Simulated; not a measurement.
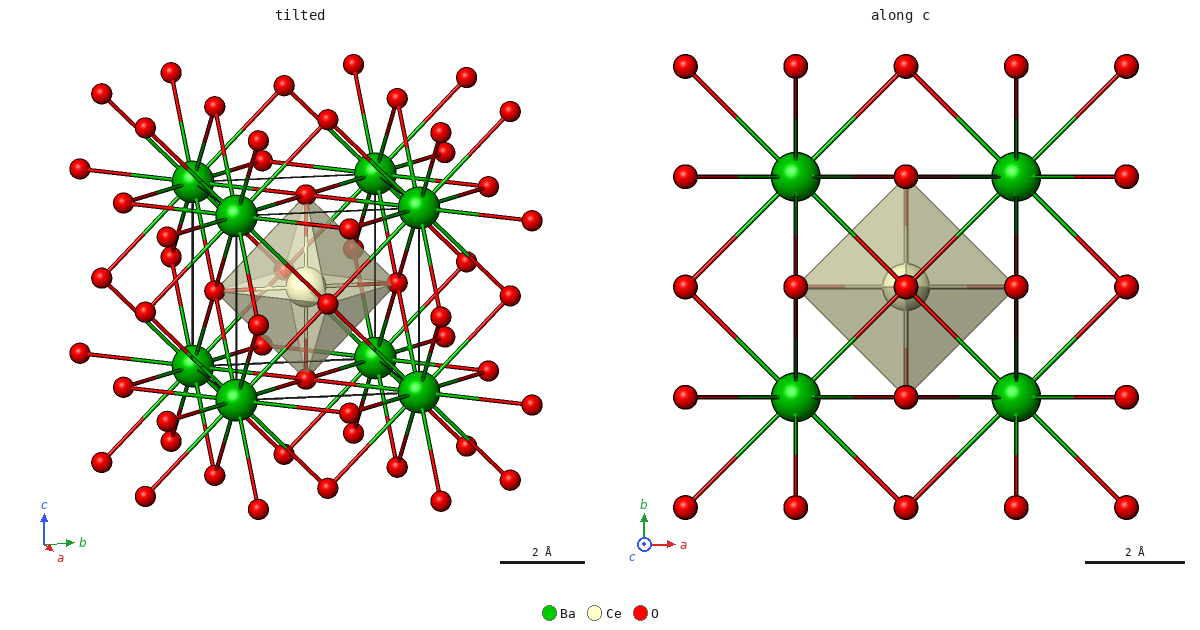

The image is a polyhedral drawing of a crystal, viewed slightly off an axis and along the c axis. The parallelepiped is the conventional unit cell. Some atoms of the next cells are drawn as well.

BaCeO₃, cubic perovskite, space group Pm-3m (No. 221), a = 4.469 Å, b = 4.469 Å, c = 4.469 Å, α = 90.00°, β = 90.00°, γ = 90.00°. The initial geometry was a structure type known for this compound. Earlier steps of the study may have refined or changed the cell and positions. A calculation with the program used it as input.

This one geometry was computed with an electronic-structure code (DFT, plane waves, PAW) at five levels of theory: r2SCAN, PBE, PBEsol, HSE06 and LDA.

Which level gives the highest pressure at this volume, and what does that say about its equilibrium volume?

Highest: PBE (0.0 GPa), which points to the largest equilibrium volume. Lowest, with the smallest volume: LDA (-7.0 GPa). Levels within 0.5 GPa of each other can't be told apart.

How does the band gap change with the level of theory?

LDA: a gap of 2.26 eV on the k-mesh; PBEsol: a gap of 2.29 eV on the k-mesh; PBE: a gap of 2.30 eV, indirect; r2SCAN: a gap of 2.59 eV on the k-mesh; HSE06: a gap of 4.23 eV on the k-mesh.

Collect the results in a table.

| level | cutoff (eV) | k-mesh of the run's cell | gap (eV) | pressure (GPa) |
| --- | --- | --- | --- | --- |
| r2SCAN | 500 | 6×6×6 | 2.59 | -2.0 |
| PBE | 420 | 6×6×6 | 2.30 | 0.0 |
| PBEsol | 420 | 6×6×6 | 2.29 | -4.1 |
| HSE06 | 420 | 4×4×4 | 4.23 | -3.6 |
| LDA | 420 | 6×6×6 | 2.26 | -7.0 |

Gaps are taken on the k-mesh or band path of each run.

Wall time of the runs with 5 atoms in the input: LDA single point, 2.5 s; PBEsol single point, 2.7 s; r2SCAN single point, 12 s; PBE single point, 25 s; HSE06 single point, 46 s. They ran on 4 threads of AMD EPYC (Zen 3). Launch command: `dft run input.yaml --threads 4 --pin off --max-ram 8192MiB --backend cpu --events-out ev --progress --plain --runs-dir out`. Each time covers all that its run computed. The hosts were shared with other jobs. The program was a development build.
